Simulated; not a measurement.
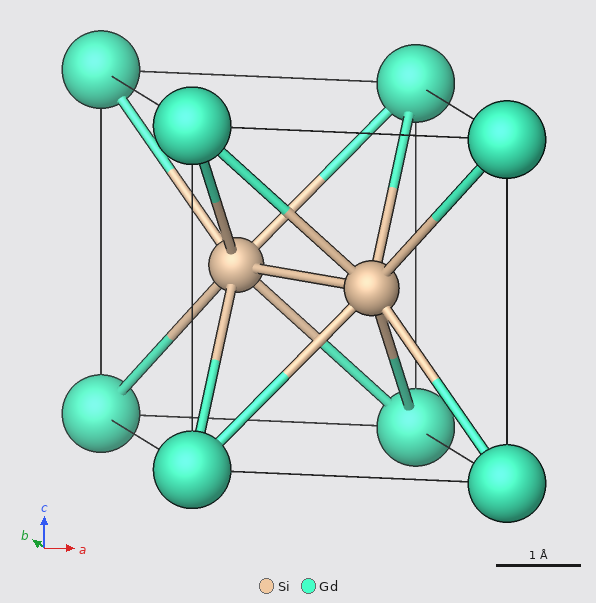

We look at a ball-and-stick model of the crystal slightly off an axis. The lines enclose the conventional unit cell; boundary atoms appear with their images. Cell: a = 3.89 Å, b = 3.89 Å, c = 4.20 Å, α = 90.00°, β = 90.00°, γ = 120.00°.

Provenance: a generated cell, made by putting these elements into a known structure type (the compound may or may not exist in this form); not relaxed. It was the input of a calculation with the program.

Question: Explain the picture.

Answer: The solid is GdSi$_{2}$. Space group: P6/mmm (No. 191). Lattice: primitive hexagonal. This arrangement goes by the name AlB₂ type. Counting shared atoms by their share gives 1 Gd, 2 Si, or 3 atoms. The neighbours of Si are six Gd and three Si (about 3.1 Å to Gd, 2.2 Å to Si). The Gd atoms are each bonded to twelve Si at about 3.1 Å. The bonds build a three-dimensional framework.

Calculation details: DFT, PAW plane waves, PBEsol, spin-orbit; an energy cutoff of 420 eV, k-points about 0.37 Å⁻¹ apart, Fermi-Dirac smearing of 0.041 eV, spinor wavefunctions.

Question: Which atoms carry magnetic moments in this run, and how do they order?

Answer: The state reached is ferromagnetic. Sizes: Gd 6.5 μB; net moment 13.5 μB in the run's cell of 6 atoms.

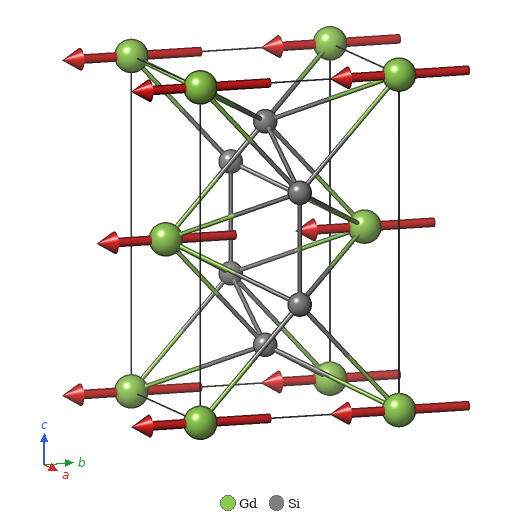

Site moments above 0.25 μB as arrows, small induced ones on non-metal atoms left out (red along the largest or up, blue against, purple across). The run's cell of 6 atoms is drawn in a reduced setting, so axes and origin can differ from the first picture.

Question: Classify it as metallic or gapped, with the value.

Answer: No gap: in this calculation bands cross the Fermi level.

Question: What does a Bader analysis give?

Answer: Gd +1.27 e; Si -0.64 e.

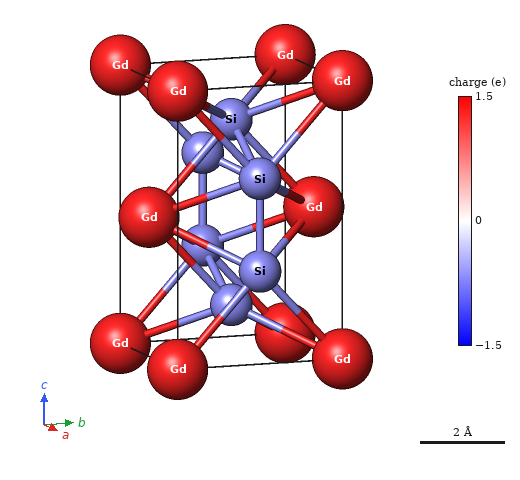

The atoms coloured by those charges. The run's cell of 6 atoms is drawn in a reduced setting, so axes and origin can differ from the first picture.

Question: Do the forces and the stress vanish for this geometry?

Answer: No. All forces vanish to within 0.01 eV/Å. The pressure is 4.5 GPa. The stress isn't hydrostatic: its largest component is 8.9 GPa in size.

Run time: the run behind this (6 atoms in its input) took 96 s (wall time) on 2 threads (processor not recorded). The program was a development build.
